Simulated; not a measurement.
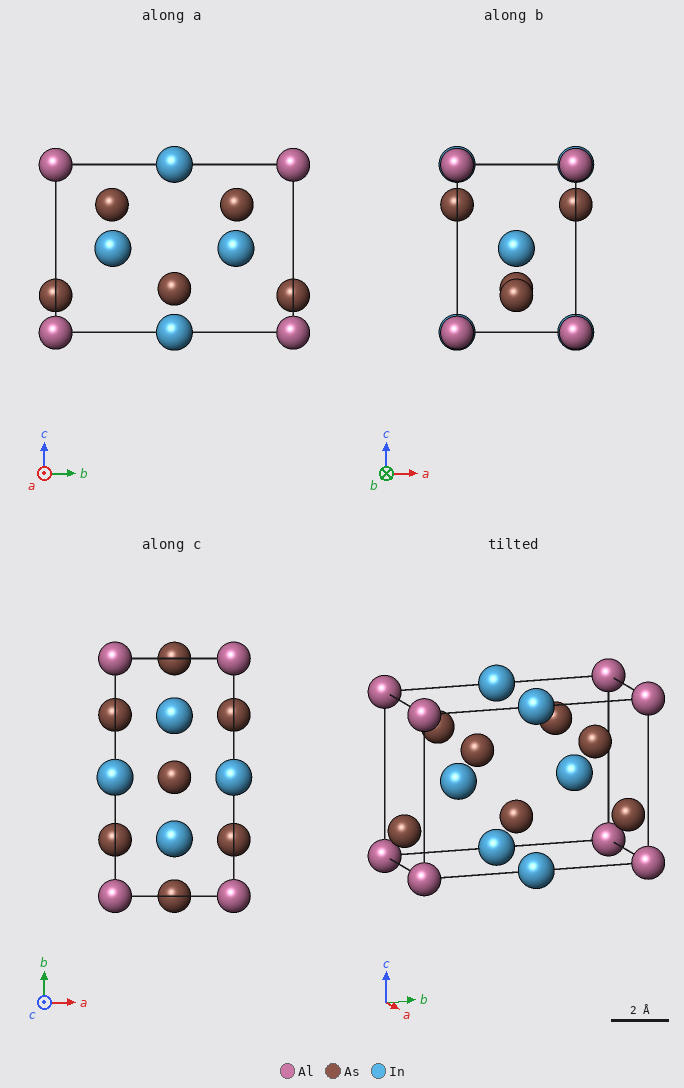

Drawn in the spheres-only manner and seen along the a axis, along the b axis, along the c axis and slightly off an axis. The wireframe shows the conventional unit cell.

Lattice parameters: a = 4.239 Å, b = 8.482 Å, c = 5.993 Å, α = 90.00°, β = 90.00°, γ = 90.00°. Put a along x and b in the xy plane.

**Give the atomic positions as a POSCAR file, with free fractional coordinates to two decimals.**

```
Al As In
1.0
     4.239    0.000    0.000
     0.000    8.482    0.000
     0.000    0.000    5.993
Al As In
1 4 3
Direct
  0.00 0.00 0.00
  0.50 0.00 0.22
  0.00 0.24 0.76
  0.50 0.50 0.26
  0.00 0.76 0.76
  0.50 0.24 0.50
  0.00 0.50 0.00
  0.50 0.76 0.50
```

Source of the structure: a structure type filled with these elements by a generator (whether the compound takes this form wasn't checked). Relaxation method: DFT, r2SCAN, plane waves, PAW.

Cost: the r2SCAN relaxation behind this (8 atoms in its input) took 77 s (wall time) on 4 threads of Arm Neoverse V2, with a peak memory of 1.2 GiB. The host was shared with other jobs. The program was a development build.
